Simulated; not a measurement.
# What a change does: single-point calculation on EuSi

System: EuSi (P4/mmm, 4 atoms in the cell).
Method of run A: DFT, PBE, plane waves, PAW, spin-polarised.

The structure was built on a prototype by a generator; it need not be a known phase. Text and figures count atoms from 1; the logs count them from 0 in places.

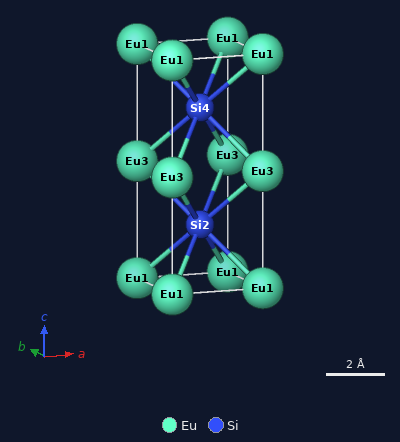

The structure as given in the input (ball-and-stick view of the cell of the calculation, seen slightly off an axis; atoms are numbered from 1 in the order of the input). An atom can appear more than once, as a periodic image.

### Input file, run A
```yaml
crystal:
  lattice:
    - [3.3721736271, 0.0, 0.0]
    - [0.0, 3.3721736271, 0.0]
    - [0.0, 0.0, 8.2711515893]
  atoms:
    - { symbol: Eu, position: [0.0, 0.0, 0.0], spin: 7.0 }
    - { symbol: Si, position: [0.5, 0.5, 0.2500025414] }
    - { symbol: Eu, position: [0.0, 0.0, 0.5], spin: -7.0 }
    - { symbol: Si, position: [0.5, 0.5, 0.7499974586] }
basis:
  ecutwfc: 420
  ecutrho_ratio: 4
kpoints:
  mp_grid: { grid: [12, 12, 6] }
hamiltonian:
  xc: pbe
scf:
  occupations: { method: gaussian, width: 0.05 }
output:
  forces: true
  stress: true
magnetization:
  spin_polarized: true
```

Command:
```bash
dft run input.yaml --threads 2 --pin off --max-ram 2662MiB --backend cpu --events-out ev --progress --plain --runs-dir out
```

Hardware: 2 threads of Arm Neoverse V2, 24 GiB of memory available, shared host.

### Output, shortened to warnings, some set-up lines, iterations and results (run A)
```
WARN: the translation (0, 0, 0.5) carries every atom to within crystal.symmetry.tolerance of an atom of its element with the starting moment reversed, but both spin channels are solved: site 1 translated lies 5.08e-6 (fractional; 4.20e-5 Å) from site 3 (counted from 0 in this solve's list of atoms, which can differ from the deck's where the deck declares a space group, asks for a supercell or …
Basis set: ecut = 420 eV, 1835 PW (Γ), exchange–correlation on 48×48×120 points (8 copies of the dense FFT grid, shifted against one another)
Symmetry: 16 space group operations
k-points: 112 of 864
Initial density: superposition of atomic densities (chi_scale 0.1, normalization cell)
[...]
SCF iter   1: F=—  HF=-18805.020738 eV  |F-HF|=—  |Δ(HF+E_count)|=         —  Δρ=2.29e-2 (↑2.29e-2 ↓2.29e-2)  dr2=2.88e-1  dr2_m=3.86e-1  M=0.000 μB ∫|m|=13.752 μB  β_m=0.30  …
SCF iter   2: F=—  HF=-18805.332924 eV  |F-HF|=—  |Δ(HF+E_count)|=   3.12e-1  Δρ=1.65e-2 (↑1.65e-2 ↓1.65e-2)  dr2=1.82e-1  dr2_m=1.93e-1  M=-0.000 μB ∫|m|=13.777 μB  β_m=0.60 …
SCF iter   3: F=—  HF=-18805.836012 eV  |F-HF|=—  |Δ(HF+E_count)|=   5.03e-1  Δρ=8.44e-3 (↑8.44e-3 ↓8.44e-3)  dr2=1.04e-1  dr2_m=3.46e-2  M=0.000 μB ∫|m|=13.932 μB  β_m=0.67  …
SCF iter   4: F=—  HF=-18805.995327 eV  |F-HF|=—  |Δ(HF+E_count)|=   1.59e-1  Δρ=4.52e-3 (↑4.52e-3 ↓4.52e-3)  dr2=5.18e-2  dr2_m=6.33e-3  M=-0.000 μB ∫|m|=13.990 μB  β_m=0.83 …
SCF iter   5: F=—  HF=-18806.087151 eV  |F-HF|=—  |Δ(HF+E_count)|=   9.18e-2  Δρ=1.22e-3 (↑1.22e-3 ↓1.21e-3)  dr2=3.54e-3  dr2_m=5.50e-4  M=0.000 μB ∫|m|=14.041 μB  β_m=0.92  …
SCF iter   6: F=—  HF=-18806.089202 eV  |F-HF|=—  |Δ(HF+E_count)|=   2.05e-3  Δρ=4.76e-4 (↑4.20e-4 ↓4.76e-4)  dr2=4.51e-4  dr2_m=7.58e-5  M=-0.000 μB ∫|m|=14.024 μB  β_m=0.96 …
SCF iter   7: F=—  HF=-18806.089810 eV  |F-HF|=—  |Δ(HF+E_count)|=   6.08e-4  Δρ=1.87e-4 (↑1.87e-4 ↓8.52e-5)  dr2=6.32e-5  dr2_m=6.77e-6  M=0.001 μB ∫|m|=14.019 μB  β_m=0.98  …
SCF iter   8: F=—  HF=-18806.095105 eV  |F-HF|=—  |Δ(HF+E_count)|=   5.29e-3  Δρ=1.10e-4 (↑1.10e-4 ↓9.28e-5)  dr2=2.20e-5  dr2_m=4.25e-6  M=-0.001 μB ∫|m|=14.019 μB  β_m=0.77 …
SCF iter   9: F=—  HF=-18806.095094 eV  |F-HF|=—  |Δ(HF+E_count)|=   1.11e-5  Δρ=4.42e-5 (↑4.42e-5 ↓1.61e-5)  dr2=2.15e-6  dr2_m=4.79e-7  M=-0.000 μB ∫|m|=14.019 μB  β_m=0.87 …
SCF iter  10: F=—  HF=-18806.095095 eV  |F-HF|=—  |Δ(HF+E_count)|=   1.02e-6  Δρ=1.10e-5 (↑1.10e-5 ↓5.79e-6)  dr2=2.14e-7  dr2_m=2.93e-8  M=-0.000 μB ∫|m|=14.019 μB  β_m=0.94 …
SCF iter  11: F=—  HF=-18806.095095 eV  |F-HF|=—  |Δ(HF+E_count)|=   8.51e-8  Δρ=4.88e-6 (↑4.88e-6 ↓2.38e-6)  dr2=3.63e-8  dr2_m=5.84e-9  M=-0.000 μB ∫|m|=14.019 μB  β_m=0.89 …
SCF iter  12: F=-18806.095095 eV  HF=-18806.095095 eV  |F-HF|=4.72e-8  |Δ(HF+E_count)|=   1.09e-8  Δρ=5.56e-6 (↑4.28e-6 ↓5.56e-6)  dr2=4.50e-8  dr2_m=1.04e-8  M=-0.000 μB …
SCF 1 converged in 12 iterations: F = -18806.095095 eV  dr2 = 4.50e-8
SCF converged after 12 iterations
Magnetization: -0.0000 μB (21.0000 up, 21.0000 down)
Absolute magnetization: 14.0226 μB (∫|ρ↑−ρ↓|, with the PAW one-centre terms)
Spin contamination: 6.9553 ħ² per cell (⟨S²⟩ above its minimum at these occupations)
Per-site moments (μB) at R_I (Å): [(6.711601865450894, 1.3019333341930304), (-3.560009708939034e-6, 1.3019219726832976), (-6.711611277621185, 1.3019219726832976), (-3.560009708749437e-6, 1.3019219726832976)]
Free energy (F): -18806.095095 eV
Harris-Foulkes:  -18806.095095 eV  (|F-HF|=4.72e-8)
Internal energy: -18806.091169 eV  (E = F + TS)
E sigma→0 (E₀):  -18806.093132 eV
Entropy (-TS):   -0.003925 eV (-0.981 meV/atom)
Fermi energy:    11.154844 eV
--- Per-component energies (eV) ---
  E_band       = 37.621873
  E_kinetic    = 794.425215
  E_local      = -4118.984666  (includes V_loc(G=0)·N_el)
  E_nonlocal   = 973.617432
  E_hartree    = 1663.430300
  E_xc         = -471.633774
  E_vxc        = -507.969966  (∫ρ·V_xc dr)
  E_paw        = -13787.630479  (= ΣΔE_a)
  E_vpaw       = -430.310011  (= ΣTr[D̂ρ^β])
  E_aug_tail   = 0.000014  (compensation charges beyond the density's cutoff)
  E_ewald      = -3859.315211
  E_smearing   = -0.003925  (= −TS)
  E_closure    = 0.000000  (closes the sum)
  Σ components = -18806.095095   (vs F -18806.095095, Δ=0.00e0)
--- Forces (eV/Å), atoms counted from 1 ---
  atom   1  Eu    -0.00000000     0.00000000     0.00000000
  atom   2  Si    -0.00000000     0.00000000    -0.00013048
  atom   3  Eu     0.00000000     0.00000000     0.00000000
  atom   4  Si     0.00000000     0.00000000     0.00013048
  max |Σ_I F_I| component: 2.71e-20 eV/Å
--- Stress (GPa, compression-positive) ---
       -0.291968       0.000000       0.000000
        0.000000      -0.291968      -0.000000
        0.000000      -0.000000       0.084698
  P = ⅓ Tr σ = -0.1664 GPa (-1.664 kbar)
```

The input of run B differs as follows (lines with − go, lines with + come):
```diff
-  mp_grid: { grid: [12, 12, 6] }
+  mp_grid: { grid: [10, 9, 6] }
+  max_iter: 60
```

How does run B compare with run A?

The free energy of run B is 0.43 meV per atom higher, which comes mainly from the change of mesh; a solver setting shouldn't move a converged energy. The SCF takes 13 iterations against 12. The irreducible k-points go from 112 to 120.

### Output, shortened to warnings, some set-up lines, iterations and results (run B)
```
Warning: crystal.symmetry: narrowed to the stabiliser of the k-point mesh — unitary ops 16 → 8; excluded 8 operations that carry a point of the 10×9×6 mesh (shift [0, 0, 0]) off the mesh (the run samples exactly the mesh kpoints.mp_grid names, as under crystal.symmetry.detect: false, and its converged state has the mesh's symmetry, not the crystal's; ε∞, the Born charges and the force constants …
WARN: the translation (0, 0, 0.5) carries every atom to within crystal.symmetry.tolerance of an atom of its element with the starting moment reversed, but both spin channels are solved: site 1 translated lies 5.08e-6 (fractional; 4.20e-5 Å) from site 3 (counted from 0 in this solve's list of atoms, which can differ from the deck's where the deck declares a space group, asks for a supercell or …
Basis set: ecut = 420 eV, 1835 PW (Γ), exchange–correlation on 48×48×120 points (8 copies of the dense FFT grid, shifted against one another)
Symmetry: 8 space group operations
k-points: 120 of 540
Initial density: superposition of atomic densities (chi_scale 0.1, normalization cell)
[...]
SCF iter   1: F=—  HF=-18805.025571 eV  |F-HF|=—  |Δ(HF+E_count)|=         —  Δρ=2.29e-2 (↑2.29e-2 ↓2.29e-2)  dr2=2.86e-1  dr2_m=3.85e-1  M=-0.000 μB ∫|m|=13.742 μB  β_m=0.30 …
SCF iter   2: F=—  HF=-18805.334903 eV  |F-HF|=—  |Δ(HF+E_count)|=   3.09e-1  Δρ=1.65e-2 (↑1.65e-2 ↓1.65e-2)  dr2=1.81e-1  dr2_m=1.92e-1  M=-0.000 μB ∫|m|=13.765 μB  β_m=0.60 …
SCF iter   3: F=—  HF=-18805.832099 eV  |F-HF|=—  |Δ(HF+E_count)|=   4.97e-1  Δρ=8.48e-3 (↑8.48e-3 ↓8.47e-3)  dr2=1.03e-1  dr2_m=3.50e-2  M=0.000 μB ∫|m|=13.918 μB  β_m=0.66  …
SCF iter   4: F=—  HF=-18805.990648 eV  |F-HF|=—  |Δ(HF+E_count)|=   1.59e-1  Δρ=4.56e-3 (↑4.56e-3 ↓4.55e-3)  dr2=5.19e-2  dr2_m=6.47e-3  M=0.000 μB ∫|m|=13.974 μB  β_m=0.83  …
SCF iter   5: F=—  HF=-18806.084117 eV  |F-HF|=—  |Δ(HF+E_count)|=   9.35e-2  Δρ=1.37e-3 (↑1.37e-3 ↓1.37e-3)  dr2=3.99e-3  dr2_m=7.58e-4  M=0.000 μB ∫|m|=14.011 μB  β_m=0.92  …
SCF iter   6: F=—  HF=-18806.087168 eV  |F-HF|=—  |Δ(HF+E_count)|=   3.05e-3  Δρ=5.66e-4 (↑5.57e-4 ↓5.66e-4)  dr2=7.14e-4  dr2_m=1.18e-4  M=-0.000 μB ∫|m|=13.991 μB  β_m=0.96 …
SCF iter   7: F=—  HF=-18806.088115 eV  |F-HF|=—  |Δ(HF+E_count)|=   9.47e-4  Δρ=1.33e-4 (↑1.33e-4 ↓1.27e-4)  dr2=7.57e-5  dr2_m=3.59e-6  M=-0.000 μB ∫|m|=13.982 μB  β_m=0.98 …
SCF iter   8: F=—  HF=-18806.093380 eV  |F-HF|=—  |Δ(HF+E_count)|=   5.27e-3  Δρ=8.44e-5 (↑8.44e-5 ↓4.64e-5)  dr2=8.87e-6  dr2_m=1.96e-6  M=-0.000 μB ∫|m|=13.980 μB  β_m=0.97 …
SCF iter   9: F=—  HF=-18806.093391 eV  |F-HF|=—  |Δ(HF+E_count)|=   1.07e-5  Δρ=4.19e-5 (↑2.70e-5 ↓4.19e-5)  dr2=2.93e-6  dr2_m=5.03e-7  M=0.000 μB ∫|m|=13.981 μB  β_m=0.75  …
SCF iter  10: F=—  HF=-18806.093391 eV  |F-HF|=—  |Δ(HF+E_count)|=   2.66e-7  Δρ=7.39e-6 (↑7.39e-6 ↓7.38e-6)  dr2=2.50e-7  dr2_m=1.36e-8  M=-0.000 μB ∫|m|=13.981 μB  β_m=0.87 …
SCF iter  11: F=—  HF=-18806.093391 eV  |F-HF|=—  |Δ(HF+E_count)|=   4.34e-8  Δρ=4.38e-6 (↑4.31e-6 ↓4.38e-6)  dr2=4.31e-8  dr2_m=6.74e-9  M=-0.000 μB ∫|m|=13.981 μB  β_m=0.80 …
SCF iter  12: F=—  HF=-18806.093391 eV  |F-HF|=—  |Δ(HF+E_count)|=   5.50e-9  Δρ=1.43e-6 (↑1.02e-6 ↓1.43e-6)  dr2=4.01e-9  dr2_m=5.88e-10  M=-0.000 μB ∫|m|=13.981 μB  …
SCF iter  13: F=-18806.093391 eV  HF=-18806.093391 eV  |F-HF|=1.16e-8  |Δ(HF+E_count)|=   4.07e-9  Δρ=2.18e-6 (↑1.70e-6 ↓2.18e-6)  dr2=1.12e-8  dr2_m=1.59e-9  M=-0.000 μB …
SCF 1 converged in 13 iterations: F = -18806.093391 eV  dr2 = 1.12e-8
SCF converged after 13 iterations
Magnetization: -0.0000 μB (21.0000 up, 21.0000 down)
Absolute magnetization: 13.9842 μB (∫|ρ↑−ρ↓|, with the PAW one-centre terms)
Spin contamination: 6.9162 ħ² per cell (⟨S²⟩ above its minimum at these occupations)
Per-site moments (μB) at R_I (Å): [(6.704595586053944, 1.3019333341930304), (-3.970825606679847e-6, 1.3019219726832976), (-6.70462300180846, 1.3019219726832976), (-3.970825606526314e-6, 1.3019219726832976)]
Free energy (F): -18806.093391 eV
Harris-Foulkes:  -18806.093391 eV  (|F-HF|=1.16e-8)
Internal energy: -18806.087956 eV  (E = F + TS)
E sigma→0 (E₀):  -18806.090673 eV
Entropy (-TS):   -0.005434 eV (-1.359 meV/atom)
Fermi energy:    11.138175 eV
--- Per-component energies (eV) ---
  E_band       = 37.605659
  E_kinetic    = 794.253814
  E_local      = -4119.052401  (includes V_loc(G=0)·N_el)
  E_nonlocal   = 973.949440
  E_hartree    = 1663.431155
  E_xc         = -471.557059
  E_vxc        = -507.871807  (∫ρ·V_xc dr)
  E_paw        = -13787.797709  (= ΣΔE_a)
  E_vpaw       = -430.534925  (= ΣTr[D̂ρ^β])
  E_aug_tail   = 0.000014  (compensation charges beyond the density's cutoff)
  E_ewald      = -3859.315211
  E_smearing   = -0.005434  (= −TS)
  E_closure    = -0.000000  (closes the sum)
  Σ components = -18806.093391   (vs F -18806.093391, Δ=0.00e0)
--- Forces (eV/Å), atoms counted from 1 ---
  atom   1  Eu    -0.00000000     0.00000000     0.00000000
  atom   2  Si    -0.00000000     0.00000000    -0.00012225
  atom   3  Eu     0.00000000     0.00000000     0.00000000
  atom   4  Si     0.00000000     0.00000000     0.00012225
  max |Σ_I F_I| component: 7.91e-29 eV/Å
--- Stress (GPa, compression-positive) ---
       -0.105306       0.000000       0.000000
        0.000000      -0.264127       0.000000
        0.000000       0.000000       0.007003
  P = ⅓ Tr σ = -0.1208 GPa (-1.208 kbar)
```

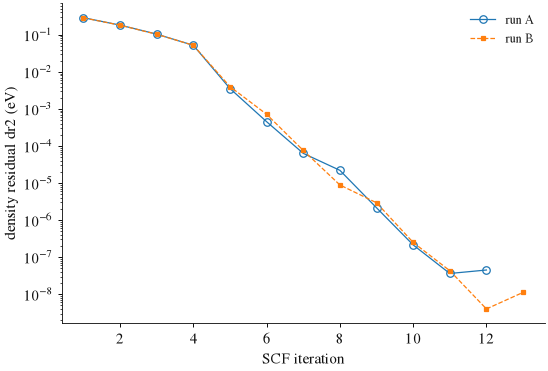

Convergence of the two runs: density residual dr2 against the SCF iteration. Run A takes 12 iterations in all, and run B takes 13.

### The two runs side by side

| quantity | run A | run B |
| --- | --- | --- |
| outcome | converged | converged |
| free energy per atom (eV) | −4701.5238 | −4701.5233 |
| energy per atom, smearing taken to zero (eV) | −4701.5233 | −4701.5227 |
| net moment of the cell (μB) | 0.00 | 0.00 |
| absolute moment of the cell (μB) | 14.02 | 13.98 |
| pressure (GPa) | −0.17 | −0.12 |
| largest force (eV/Å) | 0.000 | 0.000 |
| SCF iterations | 12 | 13 |
| irreducible k-points | 112 | 120 |
| plane waves at Γ | 1835 | 1835 |
| wall time (shared host) | 29 s | 35 s |

For run B: This input holds a deliberate fault: a mesh that breaks the symmetry (`kpoints.mp_grid.grid`). It hardly changed the energy here: the run converged to that of the sound run within 1 meV per atom. Warnings: the k-point mesh lowers the symmetry that the run can use.
